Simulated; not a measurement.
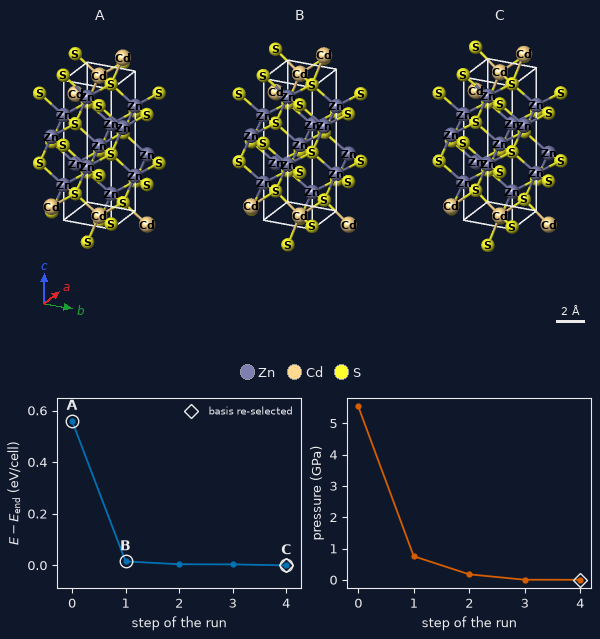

Frames of a relaxation of solid Zn3CdS4 (a generated structure, set up in P-4m2) (coarse preliminary run), marked on the history of the run. A ball-and-stick model of the cell of the calculation, seen from a free direction.

Method: DFT PBE, scalar-relativistic, plane waves, PAW. Settings: plane-wave cutoff 420 eV; k-point mesh 4 × 4 × 2; occupations gaussian; smearing width 0.1 eV; no spin polarisation; cell and atoms relaxed; force threshold 0.04 eV/Å; at most 70 steps.

> What happens along the run?

The energy falls by 0.560 eV per cell of the calculation in 3 accepted moves (4 points after the start). The largest force component goes from 2 to 0.0075 eV/Å. The pressure goes from 5.54 to 0.00 GPa. At 1 point the geometry stayed and the basis and grid were re-selected for the new cell (energy shift of 3.7 meV per cell of the calculation at most each time). The largest moves relative to the cell, 0.22 Å, are those of S atoms. By element the largest moves are S 0.22 Å, Zn 0.14 Å. Cd stays in place. Cell: a = b 3.858 → 3.928 Å (+1.8 %), c 10.912 → 11.164 Å (+2.3 %). Volume +6.1 %. Near-neighbour distances that change, for instance: Cd–S 2.362 → 2.540 Å, S–Zn 2.362 → 2.371 Å. Among the angles between lasting bonds that change: S–Cd–S 109.5° → 101.3°, Cd–S–Cd 109.5° → 101.3°, S–Cd–S 109.5° → 113.7°. The space group stays P-4m2 (No. 115). The run took 48 s on 1 thread of Arm Neoverse V1, with other jobs on the host, peak memory 0.41 GiB. Energy changes below include the shifts from bases selected anew. From step 0 to 1: S atoms move most (0.19 Å), volume +5.0 %, energy −0.545 eV per cell of the calculation. From step 1 to 4: S atoms move most (0.03 Å), volume +1.1 %, energy −15.3 meV per cell of the calculation.
